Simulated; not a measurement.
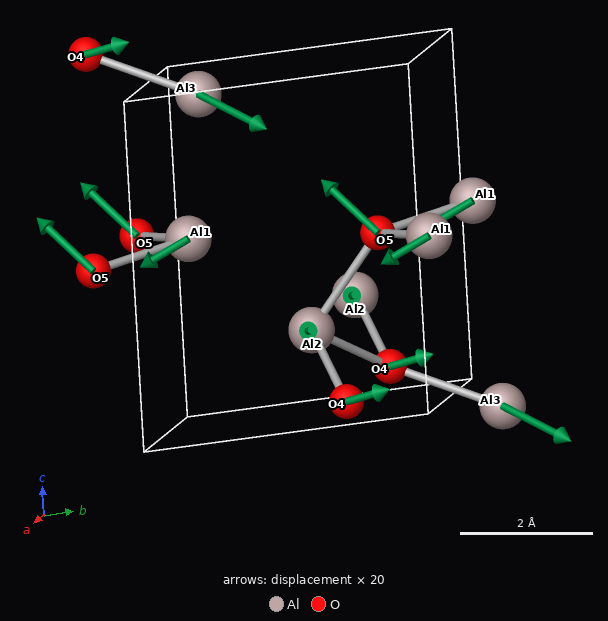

A relaxation of a crystal of Al3O2 (built on the random type). The starting structure is drawn; green arrows show the displacements (the part carried along by the change of the cell is left out), magnified 20 times.

A ball-and-stick model of the cell of the calculation, seen slightly off an axis.

Case: random cell without symmetry.

Theory: DFT PBE, scalar-relativistic, plane waves, PAW.

The input:
```yaml
crystal:
  lattice:
    - [2.7989729339, 0.0, 0.0]
    - [0.0694321898, 4.5322381926, 0.0]
    - [1.2866503845, 1.02058972, 5.5775065997]
  atoms:
    - { symbol: Al, position: [0.2042842713, 0.0713730244, 0.5213939222] }
    - { symbol: Al, position: [0.839186685, 0.5843785486, 0.2686164207] }
    - { symbol: Al, position: [0.4788976487, 0.1790009419, 0.950563262] }
    - { symbol: O, position: [0.412482053, 0.7834843202, 0.1004057273] }
    - { symbol: O, position: [0.7168392389, 0.8148980898, 0.5090932792] }
basis:
  ecutwfc: 420
kpoints:
  mp_grid: { grid: [14, 8, 8] }
hamiltonian:
  xc: pbe
scf:
  occupations: { method: gaussian, width: 0.1 }
output:
  forces: true
  stress: true
  eigenvalues: true
relax:
  adjacent_minimum: "off"
  f_tol: 0.01
  max_steps: 80
  cell: { stress_tol: 0.05 }
```

Run as
```bash
dft run input.yaml --threads 1 --pin off --max-ram 2560MiB --backend cpu --events-out ev --progress --plain --runs-dir out
```

> What happened in the run?

The largest move relative to the cell is that of Al3, 0.070 Å roughly along [2 2 −1]. Largest moves by element: Al 0.070 Å, O 0.063 Å. Cell: a 2.799 → 2.817 Å (+0.6 %), b 4.533 → 4.514 Å (−0.4 %), c 5.814 → 5.744 Å (−1.2 %), α 79.7° → 78.7°, β 77.2° → 75.8°, γ 89.1° → 89.9°. Volume −1.9 %. Among the contacts that change: Al2–O5 1.861 → 1.868 Å, Al2–O4 1.835 → 1.840 Å, Al3–O4 1.840 → 1.845 Å. Among the angles between lasting bonds that change: Al1–O5–Al2 118.6° → 116.1°. The space group, which depends on the tolerance, stays P1 (No. 1). The energy falls by 1.8 meV per atom in 6 accepted moves (9 points after the start). The largest force component goes from 0.066 to 0.0068 eV/Å. Pressure: 0.13 GPa at the start and 0.00 GPa at the end. The line search rejected the trial step at point 4 of the run, counted from 0. The SCF was repeated twice at an unchanged geometry on a basis and grid sized afresh for the cell, which shifted the energy by 0.4 meV per atom at most. The run took 4 min on 1 thread of Intel(R) Xeon(R) 6975P-C (Granite Rapids), on a shared host, peak memory 0.86 GiB.
